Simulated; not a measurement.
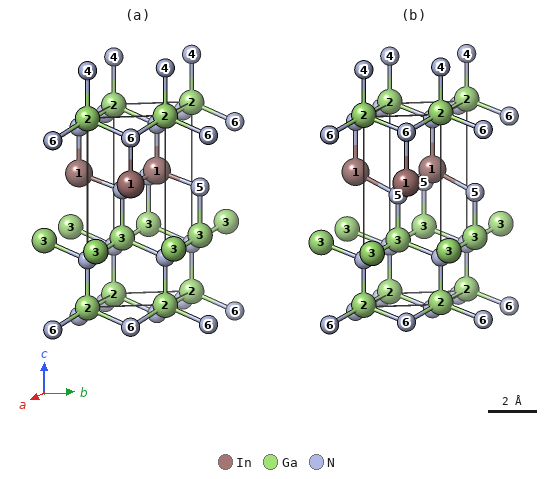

The structure of a crystal of InGa₂N₃ (built on the MnCd2Te3-156 type type) before (left) and after (right) a relaxation, at one scale.

The picture is a ball-and-stick view of the cell of the calculation, seen slightly off an axis.

All numbers below come from DFT, PBEsol, plane waves, PAW.

Input
```yaml
crystal:
  lattice:
    - [3.33210549, 0.0, 0.0]
    - [-1.66605275, 2.88568801, 0.0]
    - [0.0, 0.0, 8.0977917]
  atoms:
    - { symbol: In, position: [0.33333333, 0.66666667, 0.66410858] }
    - { symbol: Ga, position: [0.0, 0.0, 0.99686164] }
    - { symbol: Ga, position: [0.66666667, 0.33333333, 0.33764196] }
    - { symbol: "N", position: [0.0, 0.0, 0.25037032] }
    - { symbol: "N", position: [0.66666667, 0.33333333, 0.59208768] }
    - { symbol: "N", position: [0.33333333, 0.66666667, 0.90892982] }
kpoints:
  mp_grid: { grid: [9, 9, 4] }
hamiltonian:
  xc: pbesol
scf:
  occupations: { method: fermi_dirac, width: 0.03 }
relax:
  f_tol: 0.01
  cell: {}
  max_steps: 120
output:
  write_density: true
  write_potential: true
  elf: true
  volumetric_format: npy
```

Command:
```bash
dft run input.yaml --threads 2 --pin off --max-ram 2211MiB --backend cpu --events-out ev --progress --plain --runs-dir out
```

Question: Summarise the run.

Answer: Over 6 accepted moves (8 points after the start) the energy falls by 0.883 eV per cell of the calculation. Largest force component: 4 eV/Å at the start, 0.00032 eV/Å at the end. The pressure goes from 1.47 to 0.00 GPa. At 2 points the geometry stayed and the basis and grid were re-selected for the new cell (energy shift of 3.9 meV per cell of the calculation at most each time). The largest move relative to the cell is that of N5, 0.25 Å along −c. By element the largest moves are N 0.25 Å, Ga 0.11 Å, In 0.04 Å. The volume changes by −2.1 %, with a = b 3.332 → 3.290 Å (−1.3 %), c 8.098 → 8.131 Å (+0.4 %). Some distances before and after: In1–N6 1.983 → 2.164 Å, Ga3–N5 2.060 → 1.918 Å, Ga2–N4 2.053 → 1.945 Å, In1–N5 2.010 → 2.090 Å. Among the angles between lasting bonds that change: In1–N5–In1 111.9° → 103.8°, N5–In1–N5 111.9° → 103.8°, N5–In1–N6 106.9° → 114.6°. The space group stays P3m1 (No. 156). The run took 64 s on 2 threads of Intel(R) Xeon(R) Processor @ 2.70GHz, with other jobs on the host, peak memory 0.44 GiB.
